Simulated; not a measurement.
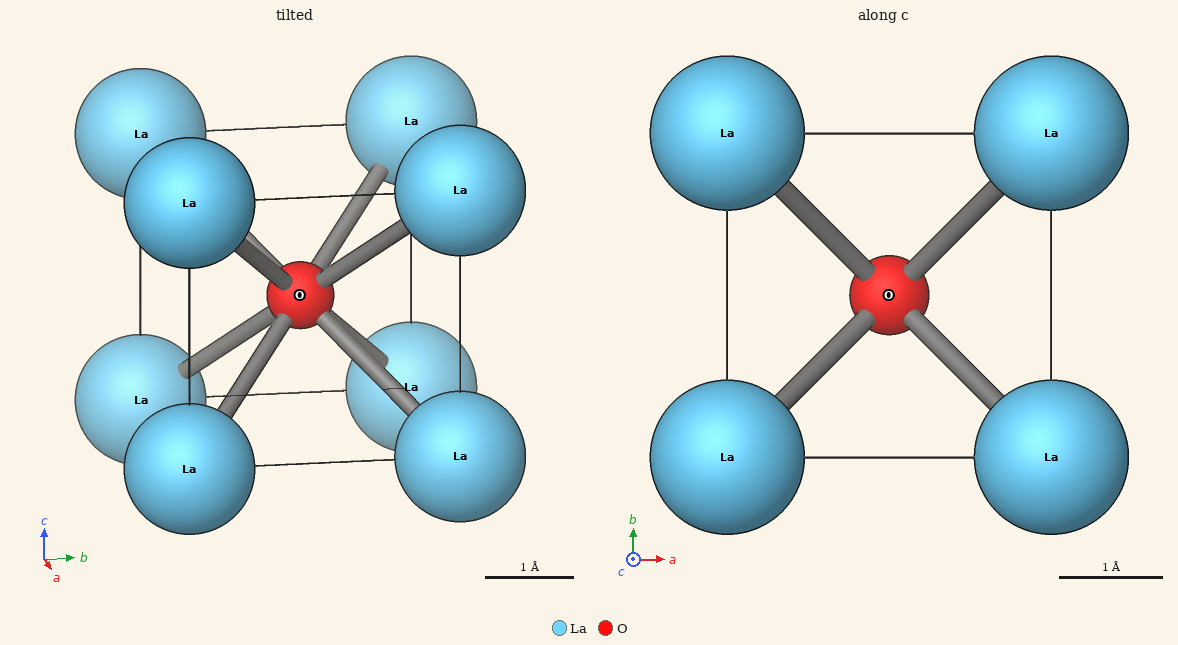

Ball-and-stick model, viewed slightly off an axis and along the c axis. The wireframe shows the conventional unit cell.

LaO, caesium chloride (CsCl, B2) type, space group Pm-3m (No. 221), a = 3.160 Å, b = 3.160 Å, c = 3.160 Å, α = 90.00°, β = 90.00°, γ = 90.00°. Origin of the cell: a structure type filled with these elements by a generator (whether the compound takes this form wasn't checked). Earlier steps of the study, as a rule a relaxation of our own, may have changed the cell and positions, so they can lie some per cent off the listed ones. An electronic-structure calculation with the program was run on it.

This one geometry was computed with an electronic-structure code (DFT, plane waves, PAW) at five levels of theory: PBE with spin-orbit coupling, PBEsol, PBE, r2SCAN and LDA.

Q: Which level gives the highest pressure at this volume, and what does that say about its equilibrium volume?

A: Highest: PBE with spin-orbit coupling (0.0 GPa) and PBE (-0.1 GPa), which points to the largest equilibrium volume. Lowest, with the smallest volume: LDA (-9.5 GPa). Levels within 0.5 GPa of each other can't be told apart.

Q: How does the band gap change with the level of theory?

A: All levels give a metal.

Q: Collect the results in a table.

A:
| level | cutoff (eV) | k-mesh of the run's cell | gap (eV) | pressure (GPa) |
| --- | --- | --- | --- | --- |
| PBE with spin-orbit coupling | 420 | 12×12×12 | metal | 0.0 |
| PBEsol | 420 | 12×12×12 | metal | -6.1 |
| PBE | 420 | 12×12×12 | metal | -0.1 |
| r2SCAN | 500 | 12×12×12 | metal | -1.6 |
| LDA | 420 | 12×12×12 | metal | -9.5 |

Gaps are taken on the k-mesh, the band path or extra points of each run.

Wall time of the runs with 2 atoms in the input: LDA single point, 1.4 s; PBEsol single point, 1.4 s; r2SCAN single point, 3 s; PBE single point, 7.3 s; PBE single point with spin-orbit coupling, 9.8 s. They ran on 2 threads of Arm Neoverse V2. Launch command: `dft run input.yaml --threads 2 --pin off --max-ram 2662MiB --backend cpu --events-out ev --progress --plain --runs-dir out`. This isn't a like-for-like benchmark. The hosts were shared with other jobs. The program was a development build.
